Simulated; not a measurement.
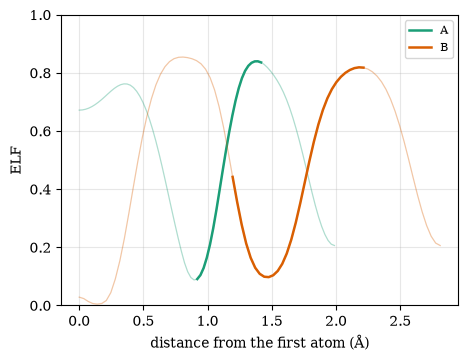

Figure 1: LaVO$_{3}$. Electron localisation function along straight lines between neighbouring atoms. Thin, pale parts lie inside the atomic spheres.

Space group Pm-3m; built by placing these elements on a known structure type; computed pressure about −3 GPa in this cell; Hubbard U of 3.18 eV on V d only; site moments V: +1.5 μB in one cell of 5 atoms (parallel main moments, as the calculation's own cell holds one site of this kind); spin-polarised.

These are results of DFT, PAW plane waves, PBE+U, not measurements.

Core electrons are frozen (PAW), and the valence fields are smoothed inside the atomic spheres.

**Which curve belongs to which contact (La–O and V–O)? The first atom named is at distance zero.**

Curve A: V–O (1.99 Å): the ELF peaks at about 0.85 in the valence shell of O, 0.6 Å from its nucleus, and is about 0.15 at the midpoint (no localised pair shows between them). Curve B: La–O (2.81 Å): the ELF is about 0.10 at the midpoint: an ionic contact with no shared pair.

Cost: the run behind this (5 atoms in its input) took 2.3 min on one thread (processor not recorded). The program was a development build.
